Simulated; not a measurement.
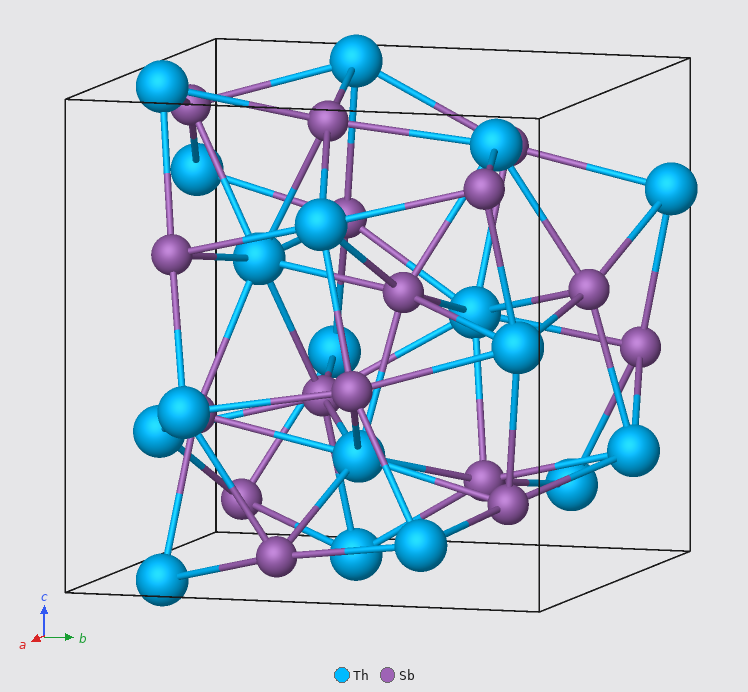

Structure drawing (ball-and-stick), viewed slightly off an axis. The wireframe shows the conventional unit cell.

Lattice: a = 9.21 Å, b = 9.21 Å, c = 9.21 Å, α = 90.00°, β = 90.00°, γ = 90.00°.

Treated as bonds: Sb–Th up to 3.97 Å (cut-off distances).

The composition is Th$_{3}$Sb$_{4}$.

### Identify the Bravais lattice.

Body-centred cubic.

### What is Sb bonded to?

Six Th in a distorted octahedral arrangement at about 3.2 Å.

### In how many dimensions do the bonds extend?

The bonds build a three-dimensional framework.

The initial geometry was a structure as deposited in the Crystallography Open Database. The cell was then strained or its atoms displaced on purpose. The program was used for an electronic-structure calculation on it.

At this level of theory the cell isn't at rest (compressed, at 8 GPa), so its distances can differ from those at equilibrium, the more so the softer the solid.

The run behind this (14 atoms in its input) took 2 min on one thread of Arm Neoverse V2. Command: `dft run input.yaml --threads 1 --pin off --max-ram 3072MiB --backend cpu --events-out ev --progress --plain --runs-dir out`. The host was shared with other jobs. The program was a development build.
